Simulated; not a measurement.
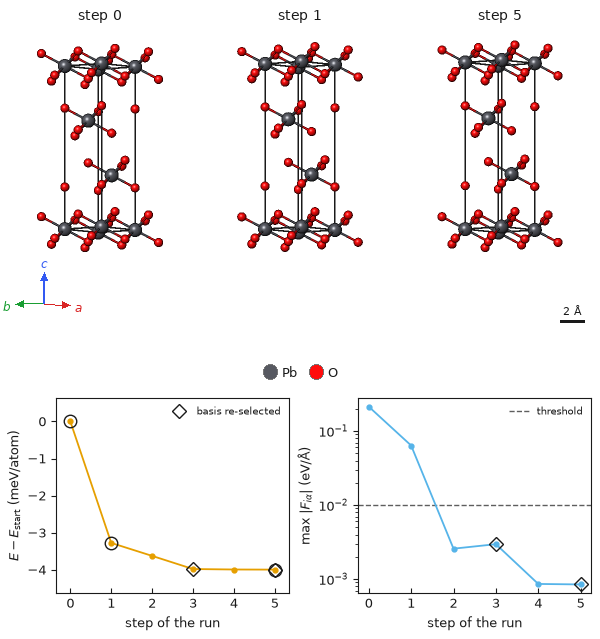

Frames of a relaxation of a crystal of PbO$_{2}$ (built on the CdCl2 type), marked on the history of the run. The picture is a ball-and-stick view of the conventional cell (3 times the calculation's cell), seen from a free direction. Lengths and directions refer to the drawn axes.

Case: volume × 1.070.

Theory: DFT PBE, scalar-relativistic, plane waves, PAW. Set-up: plane-wave cutoff 420 eV; k-point mesh 12 × 12 × 12; occupations gaussian; smearing width 0.05 eV; no spin polarisation; cell relaxed at fixed volume; force threshold 0.01 eV/Å; at most 40 steps.

What happens along the run?

Answer. The largest moves relative to the cell, 0.029 Å, are those of O atoms. Pb stays in place. The drawn cell changes at constant volume: a = b 3.472 → 3.435 Å (−1.1 %), c 14.063 → 14.368 Å (+2.2 %). Some distances before and after: O–Pb 2.265 → 2.244 Å. The space group stays R-3m (No. 166). Over 3 accepted moves (5 points after the start) the energy falls by 4.0 meV per atom. Largest force component: 0.21 eV/Å at the start, 0.00085 eV/Å at the end. Pressure: −3.24 GPa at the start and −0.53 GPa at the end. The SCF was repeated twice at an unchanged geometry on a basis and grid sized afresh for the cell, which shifted the energy by 0.4 meV per atom at most. Energy changes below include the shifts from bases selected anew. From step 0 to 1: O atoms move most (0.03 Å), energy −3.3 meV per atom. From step 1 to 5: energy −0.7 meV per atom.

```
step  E − E(0), meV/atom  largest force component, eV/Å  pressure, GPa                      note
   0                0.00                         0.2138          -3.24                          
   1               -3.27                         0.0638          -0.86                          
   2               -3.62                         0.0026          -0.75                          
   3               -3.98                         0.0030          -0.72  same geometry, new basis
   4               -3.99                         0.0009          -0.53                          
   5               -3.99                         0.0008          -0.53  same geometry, new basis
```

Timing: the PBE fixed-volume relaxation behind this (3 atoms in its input) took 22 s on 2 threads of Arm Neoverse V2, with a peak memory of 0.43 GiB. Command: `dft run input.yaml --threads 2 --pin off --max-ram 2662MiB --backend cpu --events-out ev --progress --plain --runs-dir out`. The host was shared, so the time is rough. The program was a development build.
